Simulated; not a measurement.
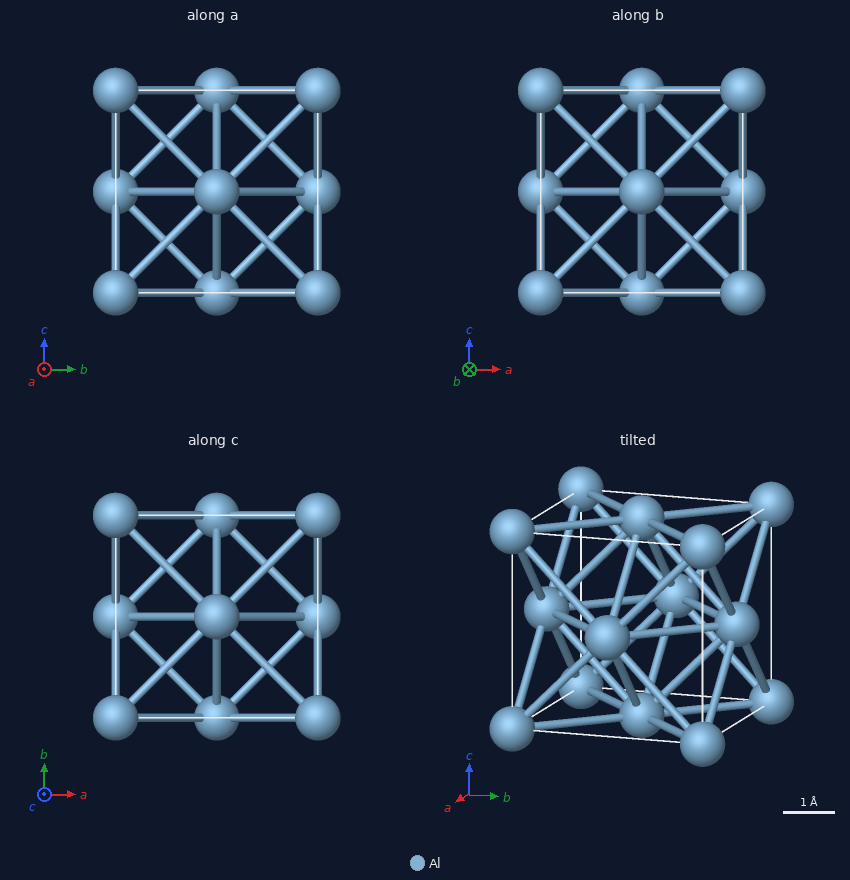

View along the a axis, along the b axis, along the c axis and slightly off an axis, drawn as a ball-and-stick model. Lines trace the edges of the conventional unit cell.

Lattice parameters: a = 4.042 Å, b = 4.042 Å, c = 4.042 Å, α = 90.00°, β = 90.00°, γ = 90.00°.

Q: Reconstruct the structure as a table of Wyckoff sites.

A: Space group Fm-3m (No. 225).
| atom | site | x | y | z |
| --- | --- | --- | --- | --- |
| Al | 4a | 0.0000 | 0.0000 | 0.0000 |

Starting structure: the standard structure of this element. The cell was then set to another volume. It was run through an electronic-structure code as a DFT input.

Cost: a run of the PBE single point with spin-orbit coupling behind this took 3.4 s of wall time on 4 threads (processor not recorded). The program was a development build.
